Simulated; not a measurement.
# InGa2N3: what the fields show

```
In Ga N
1.0
     3.15470    0.00000    0.00000
     0.00000    3.15470    0.00000
     0.00000    0.00000   13.24744
In Ga N
2 4 6
Direct
  0.00000 0.00000 0.00000
  0.50000 0.50000 0.50000
  0.50000 0.50000 0.17232
  0.00000 0.00000 0.67232
  0.00000 0.00000 0.32768
  0.50000 0.50000 0.82768
  0.50000 0.50000 0.32595
  0.00000 0.00000 0.82595
  0.50000 0.50000 0.00000
  0.00000 0.00000 0.50000
  0.00000 0.00000 0.17405
  0.50000 0.50000 0.67405
```

Space group I4/mmm; a structure generated by program, which may or may not match a known phase.

These are results of DFT PBE, scalar-relativistic, plane waves, PAW, not measurements.

In a PAW calculation such maps are meaningful between the atoms, not at the nuclei.

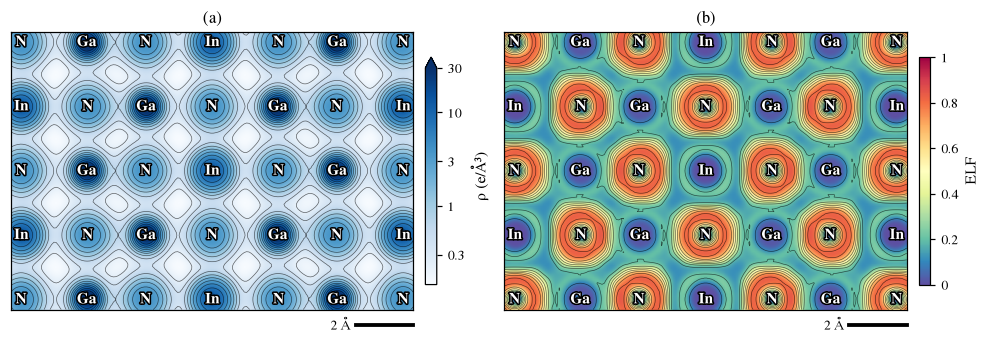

Figure 1. (a) valence pseudo-density; (b) electron localisation function on the (11̄0) plane of the conventional cell.

**What does the map show?**

The section cuts through In, Ga and N sites. Ga–N (2.04 Å): ρ is about 0.62 e/Å³ halfway; the ELF peaks at about 0.85 in the valence shell of N, 0.7 Å from its nucleus, and is about 0.45 at the midpoint. In–N (2.23 Å): ρ at the midpoint is about 0.5 e/Å³; the ELF peaks at about 0.85 in the valence shell of N, 0.6 Å from its nucleus, and is about 0.20 at the midpoint; no shared electron pair shows on this line. Ga–N (2.23 Å): ρ is about 0.42 e/Å³ halfway; the ELF peaks at about 0.85 in the valence shell of N, 0.7 Å from its nucleus, and is about 0.35 at the midpoint. Ga–N (2.28 Å): the density is about 0.37 e/Å³ at the midpoint; the ELF peaks at about 0.80 in the valence shell of N, 0.7 Å from its nucleus, and is about 0.35 at the midpoint. In–N (2.31 Å): ρ is about 0.42 e/Å³ halfway; the ELF peaks at about 0.80 in the valence shell of N, 0.7 Å from its nucleus, and is about 0.15 at the midpoint: no shared electron pair shows on this line. Between the atoms the lowest density in this plane is 0.14 e/Å³.

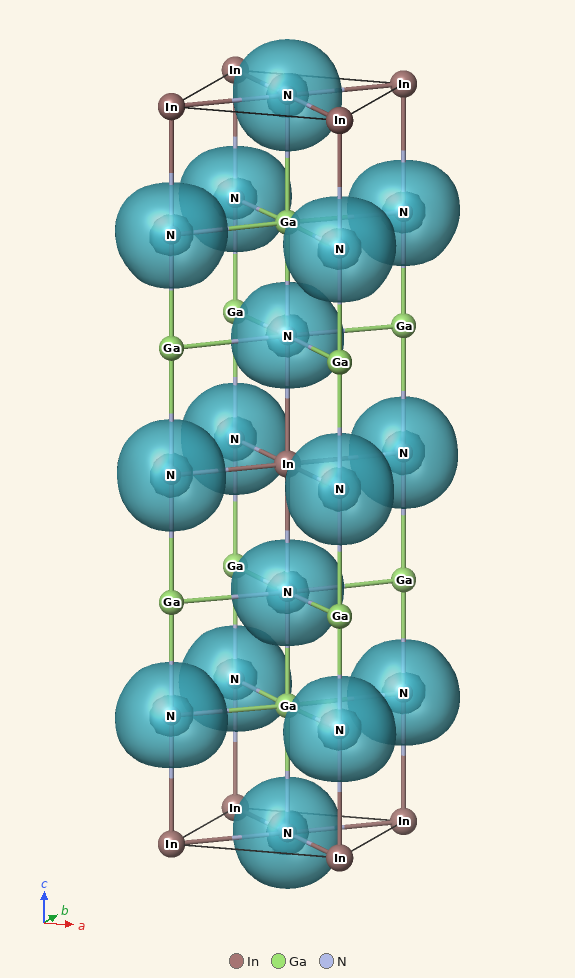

Figure 2. Isosurface of the electron localisation function at 0.6 (cyan), seen slightly off an axis. Only the valence region is drawn (cores and ρ < 0.01 e/Å³ removed). Sticks mark near contacts.

**What do the ELF domains correspond to?**

At this value the surface marks out six regions wrapped around N (the valence shell of each), counted in one cell of 12 atoms. Any copies at cell faces, edges or corners count once.

Timing: the PBE cell relaxation behind this (6 atoms in its input) took 99 s of wall time on one thread of Intel Xeon Platinum 8488C (Sapphire Rapids), with a peak memory of 0.88 GiB. The command was `dft run input.yaml --threads 1 --pin off --max-ram 2560MiB --backend cpu --events-out ev --progress --plain --runs-dir out`. The host was shared, so the time is rough. The program was a development build.
